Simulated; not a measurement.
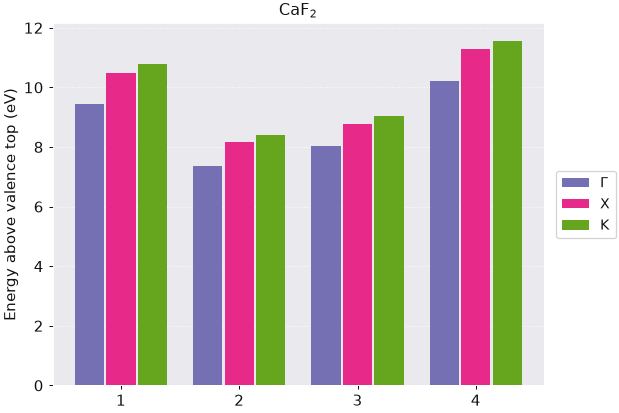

Lowest conduction level at each named k point, counted from the valence-band top at X, by several methods on one cell of fluorite-type CaF₂, space group Fm-3m, 3 atoms in the primitive cell, relaxed with r2SCAN; cubic a = 5.439 Å. All runs are without spin-orbit coupling and carry no moments.

Question: Which column is which method? They are r2SCAN, PBE, PBE0 and HSE06.

Answer: 1 is HSE06; 2 is PBE; 3 is r2SCAN; 4 is PBE0.

| method | program | Γ (eV) | X (eV) | K (eV) |
| --- | --- | --- | --- | --- |
| PBE | unnamed code | 7.38 | 8.16 | 8.42 |
| r2SCAN | unnamed code | 8.03 | 8.79 | 9.06 |
| HSE06 | unnamed code | 9.45 | 10.49 | 10.78 |
| PBE0 | unnamed code | 10.21 | 11.29 | 11.57 |

Question: Does HSE06 shift these levels rigidly from PBE?

Answer: The shifts are +2.07 eV at Γ, +2.33 eV at X and +2.36 eV at K, and at points that aren't plotted +2.65 eV (L) and +2.36 eV (W): over the named points that both runs hold, a spread of 0.58 eV on a mean of 2.35 eV, so one shift doesn't describe them.

Settings. PBE: built-in PAW set, 8×8×8 k mesh, 420 eV cutoff, Fermi-Dirac smearing of 0.02 eV. r2SCAN: built-in PAW set, 8×8×8 k mesh, 500 eV cutoff, fixed occupations. HSE06: built-in PAW set, 6×6×6 k mesh, 420 eV cutoff, fixed occupations. PBE0: built-in PAW set, 6×6×6 k mesh, 420 eV cutoff, fixed occupations.

These are four of the 7 methods that were run on this cell. r2SCAN, HSE06 and PBE0: the PAW data sets were made with another functional. LDA, GGA and most meta-GGA functionals understate gaps.

Wall time of the runs with 3 atoms in the input: PBE band structure, 0.75 s; r2SCAN single point, 1.2 s; PBE0 single point, 16 s; HSE06 single point, 16 s. They ran on 4 threads of Arm Neoverse V1. Launch command: `dft run input.yaml --threads 4 --pin off --max-ram 7372MiB --backend cpu --events-out ev --progress --plain --runs-dir out`. The times give a sense of scale, and aren't a controlled comparison. The hosts were shared with other jobs. The program was a development build.
